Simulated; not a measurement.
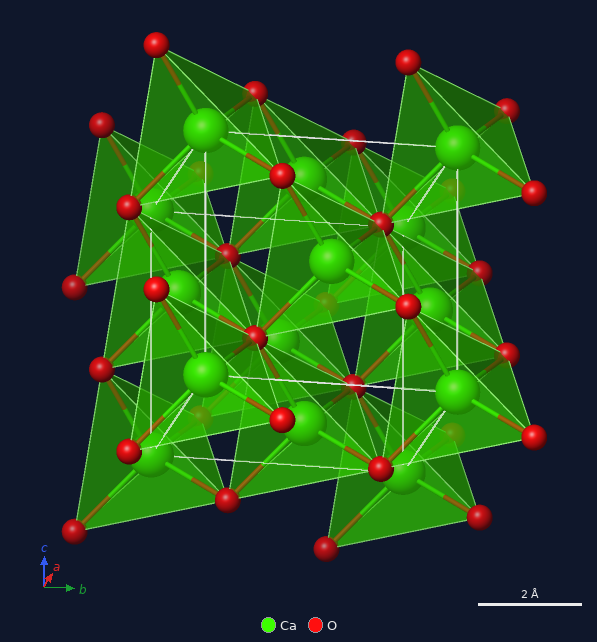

We look at a polyhedral model of the crystal from a general direction. Thin lines show the conventional unit cell, with boundary atoms drawn in all their periodic places. Some neighbours outside the box are added.

CaO, space group F-43m (No. 216), a = 5.00 Å, b = 5.00 Å, c = 5.00 Å, α = 90.00°, β = 90.00°, γ = 90.00°.

Calculation details: DFT, r2SCAN, plane waves, PAW; an energy cutoff of 500 eV, k-points about 0.27 Å⁻¹ apart, no spin polarisation.

### What is the electronic character?

An insulator at this level, with a gap of 4.19 eV, indirect; the smallest direct gap is 5.07 eV.

### What pressure does the calculation give for this cell?

The computed pressure is 12.9 GPa (compressed: it would expand).

Provenance: a structure type filled with these elements by a generator (whether the compound takes this form wasn't checked). The cell was then strained or its atoms displaced on purpose. It went into a calculation with the program.

At this level of theory the cell isn't at rest (compressed, at 13 GPa), so its distances can differ from those at equilibrium, the more so the softer the solid.

Timing: the r2SCAN single point behind this (2 atoms in its input) took 2.3 s on 2 threads of Arm Neoverse V2. Command: `dft run input.yaml --threads 2 --pin off --max-ram 2211MiB --backend cpu --events-out ev --progress --plain --runs-dir out`. The host was shared, and the program was a development build.
